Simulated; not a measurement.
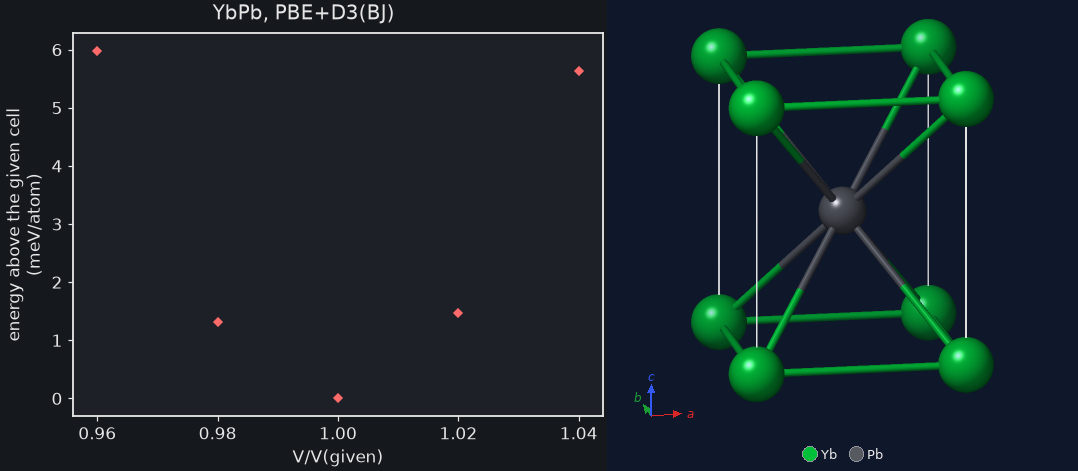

The figure shows the energy above the given cell against V/V(given) for YbPb, space group P4/mmm (No. 123) (cell built by us, not taken from a database). The conventional cell is drawn beside the plot.

Structure:
```
CELL_PARAMETERS angstrom
3.49732 0.00000 0.00000
0.00000 3.49732 0.00000
0.00000 0.00000 4.51342
ATOMIC_POSITIONS crystal
Yb 0.00000 0.00000 0.00000
Pb 0.50000 0.50000 0.50000
```

Method: plane-wave density functional theory, PAW datasets, Gaussian smearing 0.05 eV: equation of state, the given zero-pressure cell scaled in volume with shape and atoms relaxed (as far as symmetry leaves them free). Level: PBE with D3(BJ), no spin polarisation. The state reached is without moments.

exact exchange fraction 0; fraction rule fixed; exchange screening 0 1/Å; wave cutoff 420 eV; k mesh 8×8×6.

V(given) is 27.60 Å³/atom.

From this curve and the settings, what does the calculation give for the pressure at the same points?

The pressure falls from 1.92 GPa at V/V(given) 0.96 to −1.59 GPa at 1.04, and changes sign near 1.00.

```csv
V/V(given),pressure (GPa)
0.96,1.92
0.98,0.89
1.00,-0.02
1.02,-0.85
1.04,-1.59
```

Note: no spin-orbit coupling, which matters for these elements.

Timing: 5 of the runs behind this (inputs of 2 atoms) took 1.9 to 3.7 s of wall time each (median 2.6 s), on 4 threads of Intel Xeon Platinum 8488C (Sapphire Rapids). Launch command: `dft run input.yaml --threads 4 --pin off --max-ram 6144MiB --backend cpu --events-out ev --progress --plain --runs-dir out`. The hosts were shared, and the program was a development build.
